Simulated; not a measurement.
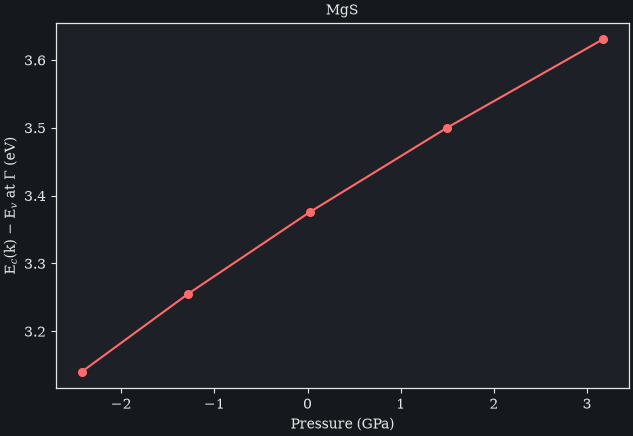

Lowest conduction level at Γ, counted from the valence-band top at Γ.

System: zincblende MgS, space group F-43m, 2 atoms in the primitive cell. The cell is scaled uniformly. PBE, built-in PAW set, no spin polarisation, no spin-orbit coupling, 13×13×13 k mesh, 420 eV cutoff.

Question: How does this level move from −2.4 GPa to 3.2 GPa?

Answer: Γ rises by 0.49 eV.

Question: What is the pressure coefficient?

Answer: A straight line through the points has a slope of +87 at Γ (meV per GPa).

The values:
| pressure | Γ (eV) | volume (Å³/atom) |
| --- | --- | --- |
| −2.4 GPa | 3.14 | 24.27 |
| −1.3 GPa | 3.26 | 23.69 |
| 0.0 GPa | 3.38 | 23.11 |
| 1.5 GPa | 3.50 | 22.53 |
| 3.2 GPa | 3.63 | 21.95 |

LDA, GGA and most meta-GGA functionals understate gaps. The usual form of MgS is rocksalt.

Timing: 5 timed runs behind this (inputs of 2 atoms) took 5.7 to 19 s of wall time each (median 7.6 s), on one thread (processor not recorded). The program was a development build.
